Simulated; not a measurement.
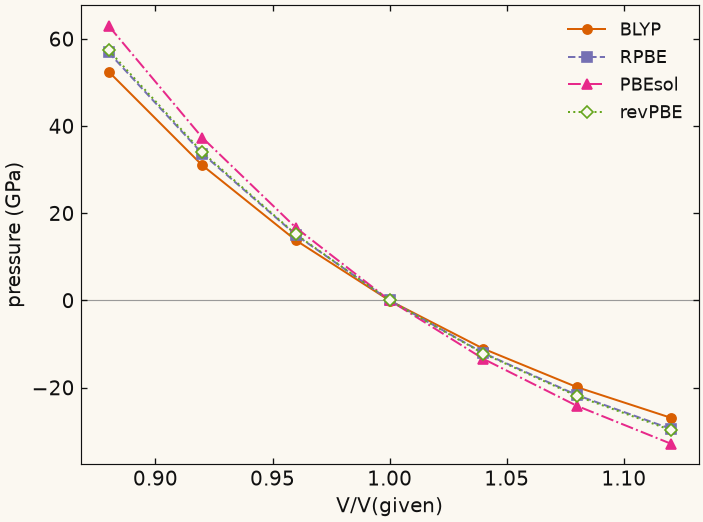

How it was computed, with an electronic-structure code: plane-wave DFT, scalar-relativistic PAW made under PBE with cores redone for the functional, no dispersion; the given relaxed cell is scaled uniformly, energy at zero smearing counts from the unscaled cell, pressure at the given Fermi-Dirac smearing is positive in compression. All runs: no spin polarisation.

```json
{"setting": "wave cutoff", "value": "420 eV"}
{"setting": "smearing width", "value": "0.1 eV"}
```

Caption: Pressure against V/V(given), with one curve for each functional, for Re (space group P6/mmm).

Settings that differ: BLYP: k mesh 9×9×13; RPBE: k mesh 9×9×13; PBEsol: k mesh 10×10×13; revPBE: k mesh 9×9×13; V(given) differs: BLYP 15.81 Å³/atom, RPBE 15.37 Å³/atom, PBEsol 14.79 Å³/atom, revPBE 15.32 Å³/atom.

The fitted equilibrium volumes, smallest first, are PBEsol 14.78, revPBE 15.31, RPBE 15.36, BLYP 15.80 Å³/atom. The fitted bulk moduli, smallest first, are BLYP 309, RPBE 336, revPBE 339, PBEsol 373 GPa. For BLYP, the pressure falls from 52.51 GPa at V/V(given) 0.88 to −26.89 GPa at 1.12, and changes sign near 1.00. For RPBE, the pressure falls from 56.92 GPa at V/V(given) 0.88 to −29.43 GPa at 1.12, and changes sign near 1.00. For PBEsol, the pressure falls from 63.01 GPa at V/V(given) 0.88 to −32.83 GPa at 1.12, and changes sign near 1.00.

Wall-clock times with 3 atoms in the input: BLYP equation of state (7 runs), 1.2 to 1.9 s each; revPBE equation of state (7 runs), 1.9 to 3.2 s each; RPBE equation of state (7 runs), 2.1 to 3.5 s each; PBEsol equation of state (7 runs), 2.6 to 4.4 s each. They ran on 2 threads of various Arm Neoverse and Intel Xeon processors. The times give a sense of scale, and aren't a controlled comparison. The hosts were shared, and the program was a development build.
